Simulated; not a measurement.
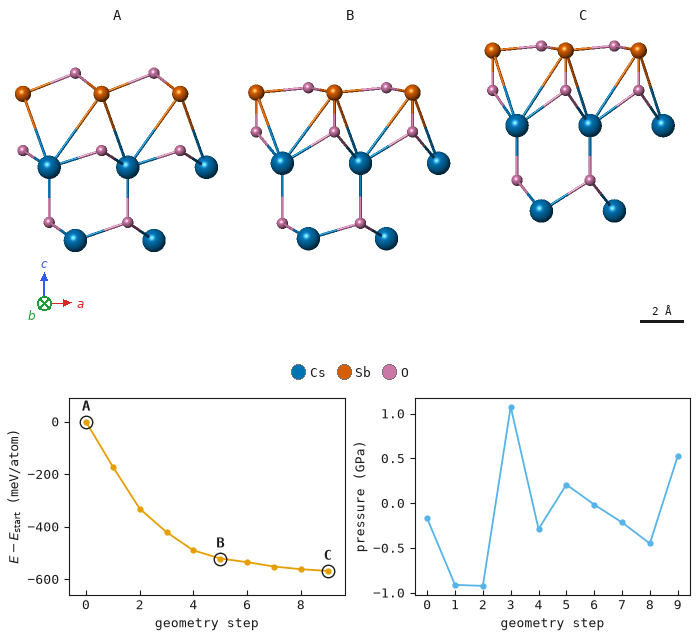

Frames of a relaxation of solid Cs$_{3}$SbO$_{4}$ (built on the Mn3CdTe4-160 type type), marked on the history of the run. Style: ball-and-stick. Shown: the atoms within 5.8 Å of the atom that moves most (axes of the conventional cell (3 times the calculation's cell)), along the b axis. Lengths and directions refer to the drawn axes.

Theory: DFT, PBEsol, plane waves, PAW. Set-up: plane-wave cutoff 420 eV; k-point mesh 6 × 6 × 6; occupations fermi dirac; smearing width 0.03 eV; no spin polarisation; cell and atoms relaxed; force threshold 0.01 eV/Å; at most 120 steps.

> What happens along the run?

The run was cut off at its time limit before it had confirmed the relaxation, so the last structure need not be the relaxed one. Over 9 geometry steps the energy falls by 569 meV per atom. Largest force component: 4.1 eV/Å at the start, 0.54 eV/Å at the end. Pressure: −0.17 GPa at the start and 0.53 GPa at the end. The largest move relative to the cell is that of an O atom, 0.92 Å along +c. By element the largest moves are O 0.92 Å, Cs 0.38 Å, Sb 0.07 Å. The drawn cell changes as follows: a = b 4.268 → 3.965 Å (−7.1 %), c 41.482 → 44.645 Å (+7.6 %); the volume changes by −7.1 %. Among the contacts that change: O–Sb 2.665 → 1.870 Å, O–Sb 2.649 → 2.300 Å, Cs–O 2.586 → 2.825 Å, Cs–O 2.608 → 2.706 Å. New bonds form: O–Sb (2.66 → 1.87 Å). Among the angles between lasting bonds that change: Cs–O–Cs 111.2° → 89.2°, Cs–O–Cs 109.8° → 94.2°, Cs–O–Cs 109.1° → 122.2°. The space group stays R3m (No. 160). From step 0 to 5: an O atom moves most (0.82 Å), volume −1.0 %, energy −521 meV per atom. From step 5 to 9: an O atom moves most (0.43 Å), volume −6.1 %, energy −47.3 meV per atom.

```tsv
step	E − E(0), meV/atom	largest force component, eV/Å	pressure, GPa	volume, Å³/atom
0	0.00	4.0568	-0.17	27.265
1	-171.57	4.6298	-0.91	27.225
2	-331.40	4.1504	-0.92	27.145
3	-421.10	2.5492	1.08	27.003
4	-490.38	1.1293	-0.29	27.100
5	-521.40	0.8207	0.21	26.988
6	-535.20	0.5085	-0.02	26.622
7	-551.91	1.0483	-0.22	26.161
8	-562.07	0.7066	-0.45	25.941
9	-568.70	0.5417	0.53	25.328
```

Run time: the PBEsol relaxation behind this (8 atoms in its input) was stopped at its time limit after 5.7 min of wall time on 4 threads of Intel Xeon at 2.5 GHz (Skylake/Cascade Lake), with a peak memory of 0.7 GiB. The command was `dft run input.yaml --threads 4 --pin off --max-ram 4608MiB --backend cpu --events-out ev --progress --plain --runs-dir out`. The host was shared, so the time is rough. The program was a development build.
